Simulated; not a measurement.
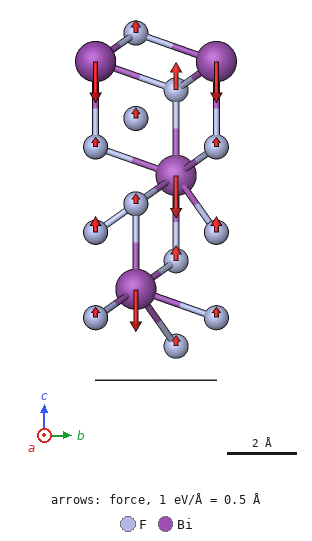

Starting geometry of a slab of composition BiF3 (cut from the Fm-3m phase) with the computed forces as red arrows. A ball-and-stick model of the 2 × 1 repeat of the cell, outlined in the plane, without the vacuum, seen along the a axis.

The slab is the (1 1 1) face of BiF3.

Method: DFT PBE, scalar-relativistic, plane waves, PAW. Set-up: plane-wave cutoff 420 eV; k-point mesh 9 × 9 × 1; occupations gaussian; smearing width 0.05 eV; no spin polarisation; dipole correction; atoms relaxed in a fixed cell; force threshold 0.02 eV/Å; at most 60 steps.

> What follows when this structure is relaxed?

It isn't relaxed: the largest force vector, on Bi atoms, is 2.55 eV/Å. The final displacements follow the starting forces only in part (cosine between the two patterns 0.79). The atom that moves furthest relative to the layer's centre is a Bi atom (0.53 Å along the normal (−c)). By element the largest moves are Bi 0.53 Å, F 0.46 Å. The cell stays as it was. Among the contacts that change: Bi–F 2.505 → 3.305 Å, Bi–F 2.505 → 2.936 Å, Bi–F 2.893 → 2.609 Å, Bi–F 2.893 → 2.658 Å. Near contacts open: Bi–F (2.51 → 3.31 Å). Bond angles that change, for instance: F–Bi–F 70.5° → 83.9°, Bi–F–Bi 109.5° → 119.0°, F–Bi–F 109.5° → 119.0°. After 7 accepted moves (8 points after the start) the energy has fallen by 2.715 eV per cell of the calculation. The largest force component goes from 2.6 to 0.0085 eV/Å. The line search rejected the trial step at point 5 of the run, counted from 0.

Run time: the PBE relaxation behind this (12 atoms in its input) needed 3.2 min (wall time) on 2 threads of Arm Neoverse V1, with a peak memory of 0.74 GiB. Launch command: `dft run input.yaml --threads 2 --pin off --max-ram 5632MiB --backend cpu --events-out ev --progress --plain --runs-dir out`. The host was shared with other jobs. The program was a development build.
